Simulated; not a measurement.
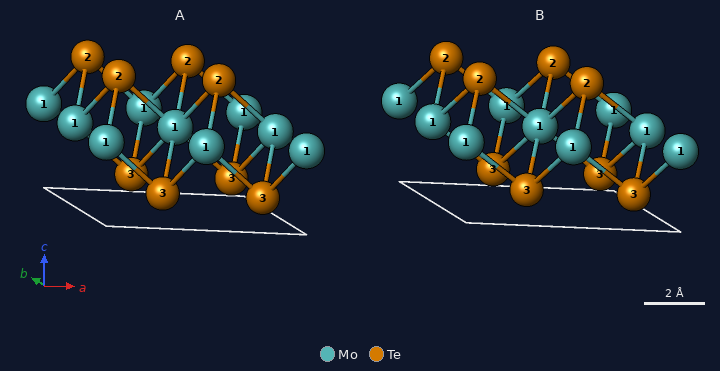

Two geometries of a slab of composition Te₂Mo: one is the relaxed structure, the other was perturbed away from it. A ball-and-stick model of the 2 × 2 repeat of the cell, outlined in the plane, without the vacuum, seen slightly off an axis.

These are results of DFT PBE+D3(BJ), scalar-relativistic, plane waves, PAW, not measurements. Set-up: plane-wave cutoff 420 eV; k-point mesh 12 × 12 × 1; occupations gaussian; smearing width 0.1 eV; no spin polarisation.

Q: Which one is perturbed?

A: Structure B is the perturbed one. The sheet is strained in its plane (biaxially) by +7.0 %. The atoms are relaxed. In the plane the drawn cell goes a 6.890 → 7.372 Å (+7.0 %), b 6.890 → 7.372 Å (+7.0 %). The largest moves relative to the cell and the layer's centre, 0.12 Å, are those of Te2 and Te3. Te3 goes along the normal (+c). Mo stays in place. Near-neighbour distances before and after: Mo–Te 2.735 → 2.763 Å. The space group stays P-3m1 (No. 164). The energy rises by 76.8 meV per atom.

Wall-clock times with 3 atoms in the input, where recorded: PBE+D3(BJ) cell relaxation, 6.4 s on 2 threads of AMD EPYC 9R45 (Zen 5); PBE+D3(BJ) relaxation, 2.8 min on one thread of Intel Xeon at 2.5 GHz (Skylake/Cascade Lake). This isn't a like-for-like benchmark. The hosts were shared, so the times are rough. The program was a development build.
